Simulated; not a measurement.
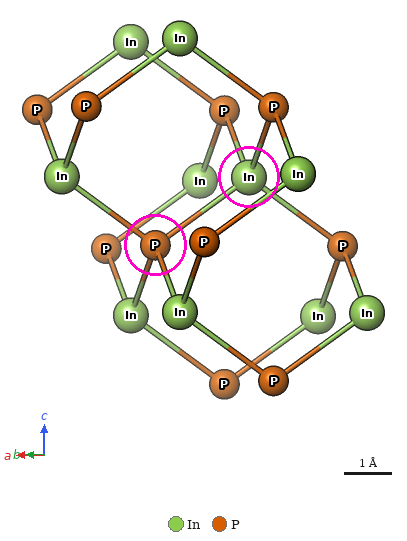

Perfect InP. A ball-and-stick model of the atoms within 4.6 Å of one point, seen from a free direction.

The calculation used an electronic-structure code, DFT, PBEsol, PAW, plane waves. Settings: plane-wave cutoff 420 eV; k-point mesh 1 × 1 × 1; mesh shifted by (0.25, 0.25, 0.25); no spin polarisation. Fermi-Dirac smearing of 0.01 eV. The axes drawn are those of the host's conventional cell.

An indium atom is replaced by tin and a phosphorus atom is taken out (a vacancy), the two sites 2.5 Å apart at the ringed places, in charge state 0. The supercell has 64 sites, and the atoms are relaxed at the host's cell.

Predict the relaxed surroundings of the defect.

In the host the In atom has 4 P at 2.55 Å; the Sn atom ends with 3 P at 2.63 Å. Around the empty P site the host had 4 In at 2.55 Å; after relaxation the nearest atoms are 1 Sn at 2.20 Å, 3 In at 2.26 to 2.28 Å. Of the host's atoms, an indium atom moves furthest from its site, by 0.32 Å. The Sn atom itself moves about 0.35 Å from where it was put, the exact value depending on how a shift of the host is counted.

The relaxed defect, seen from the same direction:

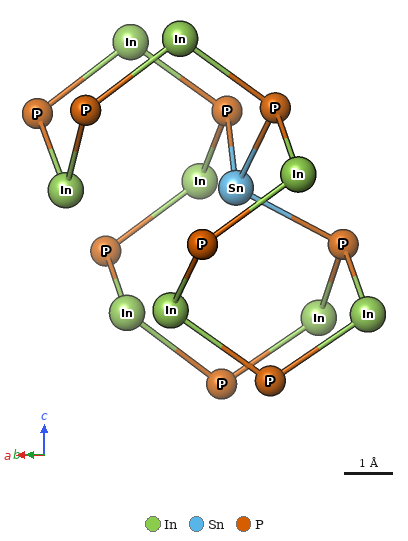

Timing: the PBEsol relaxation behind this (63 atoms in its input) needed 4.7 s of wall time on one NVIDIA GB200 GPU, with 8 threads of Arm Neoverse V2. Command: `dft run in.yaml --threads 8 --pin off --max-ram 118750MiB --runs-dir r --events-out ev --progress --plain --backend cuda --devices 0, --max-vram 170GiB`. The machine was shared, so the time is rough. The program was a development build.
